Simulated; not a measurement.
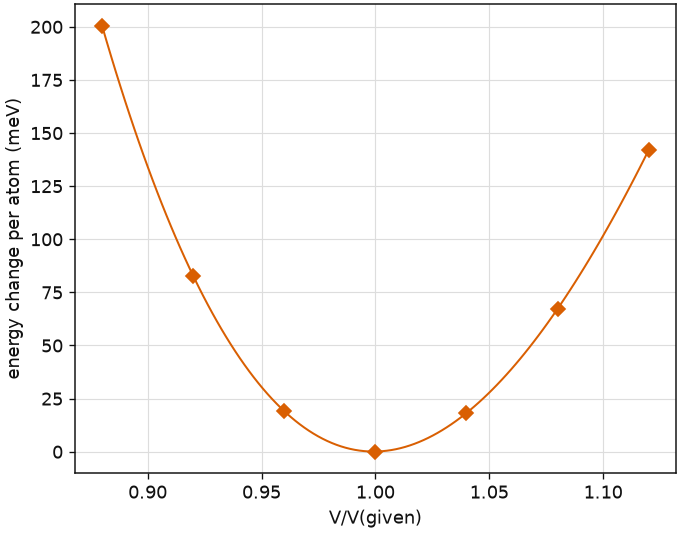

Plotted: energy change per atom against V/V(given).

How it was computed, with an electronic-structure code: plane-wave DFT, scalar-relativistic PAW made under PBE with cores redone for the functional, no dispersion; the given relaxed cell is scaled uniformly, energy at zero smearing counts from the unscaled cell, pressure at the given Fermi-Dirac smearing is positive in compression. Level: r2SCAN, no spin polarisation.

**For which of these solids was it computed?**
A. Ag, Pm-3m (No. 221), 20.0 Å³/atom
B. Ta, P6_3/mmc (No. 194), 18.6 Å³/atom
C. In, Im-3m (No. 229), 26.7 Å³/atom

B, Ta: energy change per atom from 0 meV to 200 meV, V0 18.56 Å³/atom, B0 200 GPa. The others give: Ag, energy change per atom from 0.00 meV to 94.09 meV, V0 20.02 Å³/atom, B0 79.1 GPa; In, energy change per atom from 0.00 meV to 60.52 meV, V0 26.56 Å³/atom, B0 41.3 GPa.

Time and hardware: 21 timed runs behind this (r2SCAN equation of state) took 4.2 to 35 s of wall time each (median 7 s), on one thread of Intel Xeon Platinum 8259CL (Skylake/Cascade Lake). The hosts were shared, and the program was a development build.
